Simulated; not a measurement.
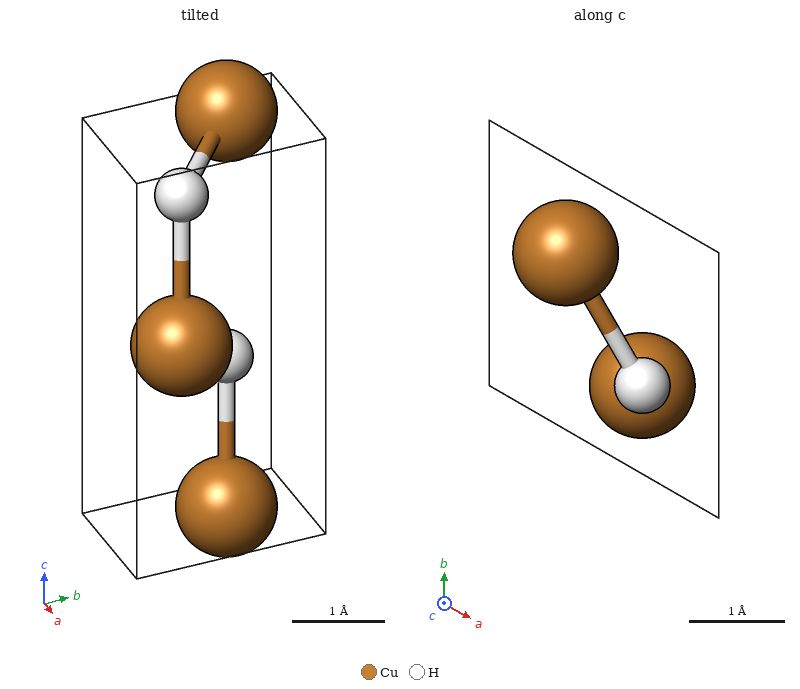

Drawn in the ball-and-stick manner and seen slightly off an axis and along the c axis. One conventional unit cell is framed, with atoms on its boundary repeated.

CuH, wurtzite, space group P6_3mc (No. 186), a = 2.793 Å, b = 2.793 Å, c = 4.478 Å, α = 90.00°, β = 90.00°, γ = 120.00°. The model was built from a structure type filled with these elements by a generator (whether the compound takes this form wasn't checked). The cell was then strained or its atoms displaced on purpose. It was the input of a calculation with the program.

This one geometry was computed with an electronic-structure code (DFT, plane waves, PAW) at three levels of theory: HSE06, r2SCAN and PBE. It was relaxed with r2SCAN and then strained.

> Which level gives the highest pressure at this volume, and what does that say about its equilibrium volume?

Highest: HSE06 (8.6 GPa) and PBE (8.9 GPa), which points to the largest equilibrium volume. Lowest, with the smallest volume: r2SCAN (5.2 GPa). Levels within 0.5 GPa of each other can't be told apart.

> How does the band gap change with the level of theory?

PBE: a gap of 0.60 eV, indirect; r2SCAN: a gap of 0.77 eV, indirect; HSE06: a gap of 1.53 eV, indirect.

> Collect the results in a table.

| level | cutoff (eV) | k-mesh of the run's cell | gap (eV) | pressure (GPa) |
| --- | --- | --- | --- | --- |
| HSE06 | 420 | 9×9×4 | 1.53 | 8.6 |
| r2SCAN | 500 | 12×12×6 | 0.77 | 5.2 |
| PBE | 420 | 12×12×6 | 0.60 | 8.9 |

Gaps are taken on the k-mesh or band path of each run.

Wall-clock times with 4 atoms in the input: PBE single point, 1.6 s; r2SCAN single point, 3.5 s; HSE06 single point, 42 s. They ran on 4 threads (processor not recorded). The times give a sense of scale, and aren't a controlled comparison. The program was a development build.
